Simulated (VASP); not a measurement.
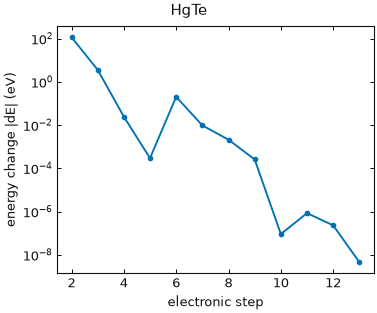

The plot shows the electronic steps of a calculation: energy change |dE|.

System: HgTe (Fm-3m, 2 atoms in the cell).
Method: DFT, LDA, plane waves, PAW in VASP 6.6.1; cutoff 600 eV, 6×6×6 k-mesh, Fermi–Dirac smearing of 0.02 eV.

**How did this run end?**

Converged, in 13 steps. The energy change falls unevenly and jumps up by a factor of two or more twice on the way down, most sharply at step 6 (by about 3 orders of magnitude). The jump at step 6 comes where the charge density, held fixed for the first 5 steps, starts to be updated.

**What is the energy change at the start and at the end?**

It starts near 100 and ends near 5 × 10⁻⁹ eV.

Cost: the LDA relaxation behind this (2 atoms in its input) took 19 s of wall time on one MPI rank of Intel Xeon Platinum 8488C. The command was `mpirun -np 1 vasp_std`. The host was shared with other jobs.
